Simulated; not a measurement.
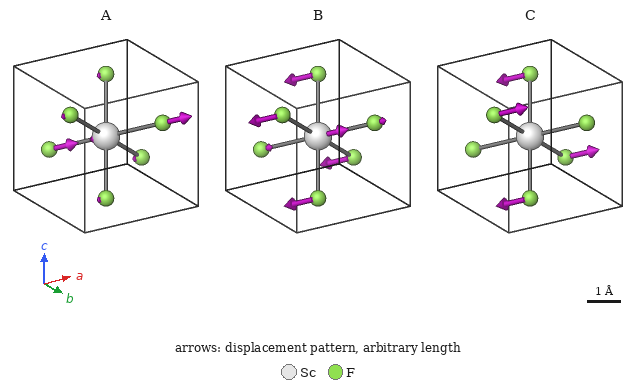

Three optical modes of crystalline ScF3 (a generated structure) at the zone centre, in no order (one member of each degenerate set). Displacements are drawn as purple arrows; their common scale and sign are arbitrary. Style: ball-and-stick. Shown: the cell of the calculation, from a free direction.

Theory: DFT PBE, scalar-relativistic, plane waves, PAW. Settings: plane-wave cutoff 420 eV; k-point mesh 6 × 6 × 6; occupations fixed; no spin polarisation.

Frequencies are those without the non-analytic (LO–TO) term.

Question: Order them from the lowest to the highest frequency (imaginary ones first).

Answer: C (133 cm⁻¹), B (195 cm⁻¹), A (421 cm⁻¹). C, T₂u: The Sc atoms stay at rest; all motion is along a; atoms of one kind move against one another, with no net shift of their sublattice; the F–Sc bond lengths don't change to first order, so for these it is a bending, tilting or sliding motion. B, T₁u: All motion is along a; it mainly bends the F–Sc bonds; the kinetic energy is shared as F 60 %, Sc 40 %. A, T₁u: All motion is along a; of the bonds it mainly stretches F–Sc, some lengthening while others shorten; the kinetic energy is shared as F 84 %, Sc 16 %.

Timing: the PBE phonon run behind this took 3.6 min of wall time on one thread of Arm Neoverse V1, with a peak memory of 0.7 GiB. Command: `dft run input.yaml --threads 1 --pin off --max-ram 2560MiB --backend cpu --events-out ev --progress --plain --runs-dir out`. The host was shared, and the program was a development build.
